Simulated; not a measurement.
## Two runs on Ba

System: Ba (2 atoms in the cell).
Method of the first run: DFT, PBE, plane waves, PAW, no spin polarisation.

The structure was made by a generator, so it may or may not be a known phase. Text and figures count atoms from 1; the logs count them from 0 in places.

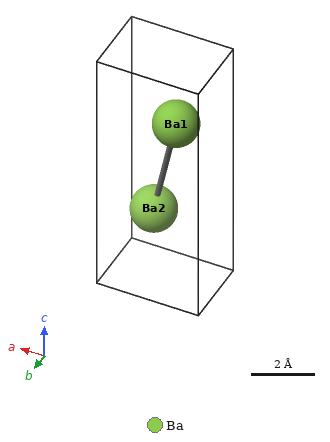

Figure 1. The structure as given in the input (ball-and-stick view of the cell of the calculation, seen at an oblique angle; atoms are numbered from 1 in the order of the input). Near neighbours in the crystal (not all of them lie inside the picture): Ba has 12 Ba at 4.55 to 4.58 Å.

The input, the first run:
```yaml
crystal:
  lattice:
    - [4.5478328422, 0.0, 0.0]
    - [-2.2739164211, 3.9385387735, 0.0]
    - [0.0, 0.0, 7.4995213591]
  atoms:
    - { symbol: Ba, position: [0.3333333333, 0.6666666667, 0.75] }
    - { symbol: Ba, position: [0.6666666667, 0.3333333333, 0.25] }
basis:
  ecutwfc: 420
kpoints:
  mp_grid: { grid: [12, 12, 8] }
hamiltonian:
  xc: pbe
scf:
  occupations: { method: gaussian, width: 0.1 }
  n_extra_bands: 8
output:
  forces: true
  eigenvalues: true
  stress: true
```

Launched with:
```bash
dft run input.yaml --threads 1 --pin off --max-ram 2560MiB --backend cpu --events-out ev --progress --plain --runs-dir out
```

Hardware: 1 thread of Arm Neoverse V2, 24 GiB of memory available, shared host.

Output, shortened to warnings, some set-up lines, iterations and results (the first run):
```
Basis set: ecut = 420 eV, 2623 PW (Γ), exchange–correlation on 64×64×108 points (8 copies of the dense FFT grid, shifted against one another)
Symmetry: 24 space group operations
k-points: 95 of 1152
Initial density: superposition of atomic densities (neutral atoms: chi_scale 0, normalization atom), corrected by the library's trained network
[...]
SCF iter   1: F=—  HF=-11899.053052 eV  |F-HF|=—  |Δ(HF+E_count)|=         —  Δρ=1.84e-3  dr2=1.21e-2  ethr=1.77e-3  ⟨swp⟩=7.6  Hψ=11641  notcnv=0
SCF iter   2: F=—  HF=-11899.052415 eV  |F-HF|=—  |Δ(HF+E_count)|=   6.37e-4  Δρ=1.32e-3  dr2=6.65e-3  ethr=6.07e-5  ⟨swp⟩=1.2  Hψ=2536  notcnv=0
SCF iter   3: F=—  HF=-11899.051391 eV  |F-HF|=—  |Δ(HF+E_count)|=   1.02e-3  Δρ=3.56e-4  dr2=5.26e-4  ethr=3.32e-5  ⟨swp⟩=1.0  Hψ=1513  notcnv=0
SCF iter   4: F=—  HF=-11899.051315 eV  |F-HF|=—  |Δ(HF+E_count)|=   7.53e-5  Δρ=8.60e-5  dr2=5.33e-6  ethr=2.63e-6  ⟨swp⟩=2.0  Hψ=1685  notcnv=0
SCF iter   5: F=—  HF=-11899.051318 eV  |F-HF|=—  |Δ(HF+E_count)|=   2.38e-6  Δρ=1.50e-5  dr2=2.84e-7  ethr=2.67e-8  ⟨swp⟩=2.3  Hψ=2317  notcnv=0
SCF iter   6: F=-11899.051318 eV  HF=-11899.051318 eV  |F-HF|=2.24e-9  |Δ(HF+E_count)|=   2.01e-7  Δρ=2.77e-6  dr2=7.56e-9  ethr=5.00e-10  ⟨swp⟩=9.7  Hψ=9068  notcnv=0
SCF 1 converged in 6 iterations: F = -11899.051318 eV  dr2 = 7.56e-9
SCF converged after 6 iterations
Free energy (F): -11899.051318 eV
Harris-Foulkes:  -11899.051318 eV  (|F-HF|=2.24e-9)
Internal energy: -11899.034279 eV  (E = F + TS)
E sigma→0 (E₀):  -11899.042799 eV
Entropy (-TS):   -0.017039 eV (-8.519 meV/atom)
Fermi energy:    5.395583 eV
--- Per-component energies (eV) ---
  E_band       = -180.660130
  E_kinetic    = 331.884040
  E_local      = -786.865428  (includes V_loc(G=0)·N_el)
  E_nonlocal   = 114.050597
  E_hartree    = 249.090186
  E_xc         = -332.489227
  E_vxc        = -266.422610  (∫ρ·V_xc dr)
  E_paw        = -10451.593978  (= ΣΔE_a)
  E_vpaw       = -71.487255  (= ΣTr[D̂ρ^β])
  E_aug_tail   = -0.000003  (compensation charges beyond the density's cutoff)
  E_ewald      = -1023.110466
  E_smearing   = -0.017039  (= −TS)
  E_closure    = -0.000000  (closes the sum)
  Σ components = -11899.051318   (vs F -11899.051318, Δ=0.00e0)
--- Forces (eV/Å), atoms counted from 1 ---
  atom   1  Ba    -0.00000000    -0.00000000     0.00000000
  atom   2  Ba     0.00000000     0.00000000     0.00000000
  max |Σ_I F_I| component: 2.31e-18 eV/Å
--- Stress (GPa, compression-positive) ---
       -0.412934       0.000000       0.000000
       -0.000000      -0.412934       0.000000
        0.000000       0.000000      -0.444991
  P = ⅓ Tr σ = -0.4236 GPa (-4.236 kbar)
```

For the second run the input was changed thus:
```diff
-    - [4.5478328422, 0.0, 0.0]
-    - [-2.2739164211, 3.9385387735, 0.0]
-    - [0.0, 0.0, 7.4995213591]
+    - [4.3692995802, 0.0, 0.0]
+    - [-2.1846497901, 3.7839244332, 0.0]
+    - [0.0, 0.0, 7.2051143177]
+  xc_grid: 4
-  n_extra_bands: 8
+  mixing: { preconditioner: kerker }
```

How does the second run compare with the first run?

With the same functional and potentials, the second run lies 1.7 meV per atom higher (other lines of the input change too). The pressure goes from −0.42 to 0.56 GPa. The volume per atom goes from 67.17 to 59.56 Å³. The number of SCF iterations is the same. The plane waves at Γ go from 2623 to 2311.

Output, shortened to warnings, some set-up lines, iterations and results (the second run):
```
Basis set: ecut = 420 eV, 2311 PW (Γ), exchange–correlation on 120×120×200 points (64 copies of the dense FFT grid, shifted against one another)
Symmetry: 24 space group operations
k-points: 95 of 1152
Initial density: superposition of atomic densities (neutral atoms: chi_scale 0, normalization atom), corrected by the library's trained network
[...]
SCF iter   1: F=—  HF=-11899.049047 eV  |F-HF|=—  |Δ(HF+E_count)|=         —  Δρ=1.87e-3  dr2=9.51e-3  ethr=1.77e-3  ⟨swp⟩=6.7  Hψ=8889  notcnv=0
SCF iter   2: F=—  HF=-11899.048647 eV  |F-HF|=—  |Δ(HF+E_count)|=   4.00e-4  Δρ=1.32e-3  dr2=5.18e-3  ethr=4.76e-5  ⟨swp⟩=1.3  Hψ=2213  notcnv=0
SCF iter   3: F=—  HF=-11899.048045 eV  |F-HF|=—  |Δ(HF+E_count)|=   6.02e-4  Δρ=3.16e-4  dr2=3.17e-4  ethr=2.59e-5  ⟨swp⟩=1.0  Hψ=1331  notcnv=0
SCF iter   4: F=—  HF=-11899.048010 eV  |F-HF|=—  |Δ(HF+E_count)|=   3.48e-5  Δρ=9.14e-5  dr2=4.69e-6  ethr=1.59e-6  ⟨swp⟩=2.5  Hψ=1751  notcnv=0
SCF iter   5: F=—  HF=-11899.048016 eV  |F-HF|=—  |Δ(HF+E_count)|=   5.86e-6  Δρ=1.40e-5  dr2=3.09e-7  ethr=2.34e-8  ⟨swp⟩=2.4  Hψ=2186  notcnv=0
SCF iter   6: F=-11899.048016 eV  HF=-11899.048016 eV  |F-HF|=3.68e-9  |Δ(HF+E_count)|=   1.94e-7  Δρ=3.05e-6  dr2=1.09e-8  ethr=5.00e-10  ⟨swp⟩=6.7  Hψ=7414  notcnv=0
SCF 1 converged in 6 iterations: F = -11899.048016 eV  dr2 = 1.09e-8
SCF converged after 6 iterations
Free energy (F): -11899.048016 eV
Harris-Foulkes:  -11899.048016 eV  (|F-HF|=3.68e-9)
Internal energy: -11899.032829 eV  (E = F + TS)
E sigma→0 (E₀):  -11899.040423 eV
Entropy (-TS):   -0.015188 eV (-7.594 meV/atom)
Fermi energy:    6.277533 eV
--- Per-component energies (eV) ---
  E_band       = -159.341970
  E_kinetic    = 333.714194
  E_local      = -726.032807  (includes V_loc(G=0)·N_el)
  E_nonlocal   = 114.426167
  E_hartree    = 228.959280
  E_xc         = -333.439283
  E_vxc        = -267.760020  (∫ρ·V_xc dr)
  E_paw        = -10451.744757  (= ΣΔE_a)
  E_vpaw       = -71.606700  (= ΣTr[D̂ρ^β])
  E_aug_tail   = -0.000004  (compensation charges beyond the density's cutoff)
  E_ewald      = -1064.915621
  E_smearing   = -0.015188  (= −TS)
  E_closure    = -0.000000  (closes the sum)
  Σ components = -11899.048016   (vs F -11899.048016, Δ=0.00e0)
--- Forces (eV/Å), atoms counted from 1 ---
  atom   1  Ba    -0.00000000    -0.00000000     0.00000000
  atom   2  Ba     0.00000000     0.00000000     0.00000000
  max |Σ_I F_I| component: 1.73e-18 eV/Å
--- Stress (GPa, compression-positive) ---
        0.604836      -0.000000       0.000000
        0.000000       0.604836       0.000000
        0.000000       0.000000       0.480467
  P = ⅓ Tr σ = 0.5634 GPa (5.634 kbar)
```

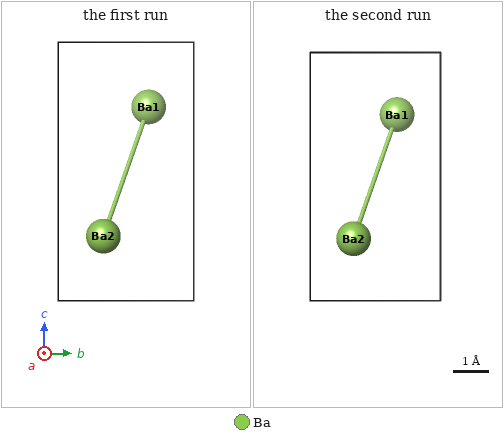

Figure 2. The two input geometries at one scale (ball-and-stick view of the cell of the calculation, along the a axis). No atom moves by more than 0.005 Å relative to the cell. The drawn cell changes as follows: a = b 4.548 → 4.369 Å (−3.9 %), c 7.500 → 7.205 Å (−3.9 %); the volume changes by −11.3 %. Among the contacts that change: Ba1–Ba2 4.578 → 4.398 Å, Ba1–Ba1 4.548 → 4.369 Å.

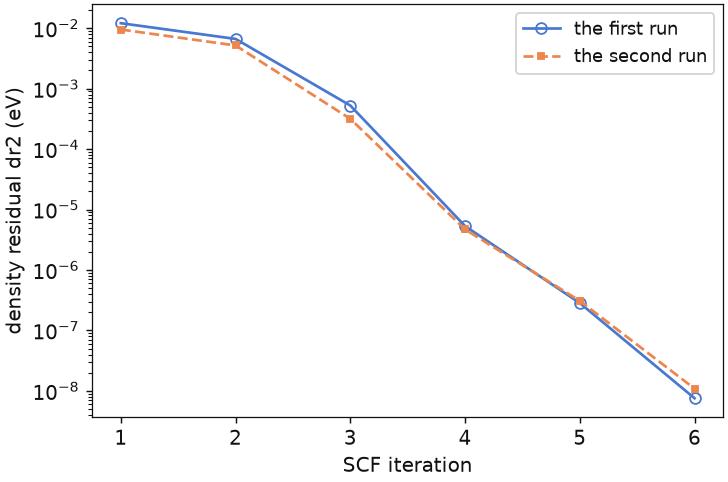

Figure 3. Convergence of the two runs: density residual dr2 against the SCF iteration. The first run takes 6 iterations in all, and the second run takes 6.

The two runs side by side:

| quantity | the first run | the second run |
| --- | --- | --- |
| outcome | converged | converged |
| free energy per atom (eV) | −5949.5257 | −5949.5240 |
| energy per atom, smearing taken to zero (eV) | −5949.5214 | −5949.5202 |
| gap on the mesh (eV) | 0.00 | 0.00 |
| pressure (GPa) | −0.42 | 0.56 |
| volume per atom (Å³) | 67.17 | 59.56 |
| largest force (eV/Å) | 0.000 | 0.000 |
| SCF iterations | 6 | 6 |
| irreducible k-points | 95 | 95 |
| plane waves at Γ | 2623 | 2311 |
| wall time (shared host) | 9.2 s | 7.4 s |
